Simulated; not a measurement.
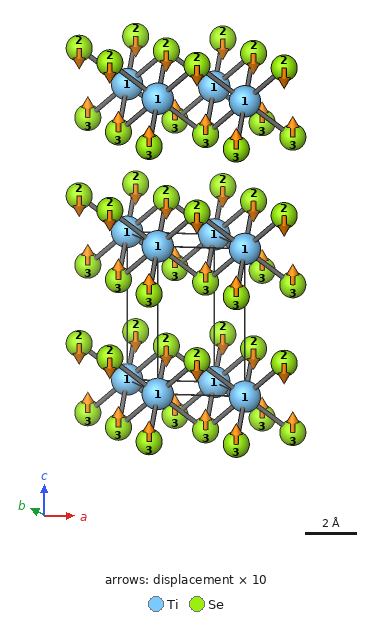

This is a relaxation of a crystal of TiSe2 (built on the 1T (CdI2) bulk type). The starting structure is drawn; orange arrows show the displacements (the part carried along by the change of the cell is left out), magnified 10 times.

The picture is a ball-and-stick view of the cell of the calculation, repeated 1 × 1 × 2 with one cell outlined, seen slightly off an axis.

Computed with DFT, r2SCAN+rVV10, plane waves, PAW. Settings: plane-wave cutoff 500 eV; k-point mesh 12 × 12 × 4; occupations fermi dirac; smearing width 0.02 eV; no spin polarisation; cell and atoms relaxed; force threshold 0.005 eV/Å.

**Atoms of which element are displaced furthest, and by how much?**

Selenium: up to 0.086 Å, against 0.000 Å for titanium.

**Describe the change and its energy.**

The energy falls by 14.2 meV per atom in 4 accepted moves (6 points after the start). Largest force component: 0.27 eV/Å at the start, 0.0012 eV/Å at the end. Pressure: 2.05 GPa at the start and 0.03 GPa at the end. The line search rejected the trial step at point 1 of the run, counted from 0. The SCF was repeated once at an unchanged geometry on a basis and grid sized afresh for the cell, which shifted the energy by 0.3 meV per atom at most. The largest moves relative to the cell, 0.086 Å, are those of Se2 and Se3. Se3 goes along +c. Ti stays in place. The volume changes by +7.1 %, with a = b 3.477 → 3.541 Å (+1.8 %), c 5.896 → 6.091 Å (+3.3 %). Near-neighbour distances that change, for instance: Ti1–Se2 2.540 → 2.549 Å. The space group stays P-3m1 (No. 164).

The r2SCAN+rVV10 relaxation behind this (3 atoms in its input) took 62 s on 2 threads of Arm Neoverse V1, with a peak memory of 0.66 GiB. The command was `dft run input.yaml --threads 2 --pin off --max-ram 2211MiB --backend cpu --events-out ev --progress --plain --runs-dir out`. The host was shared, so the time is rough. The program was a development build.
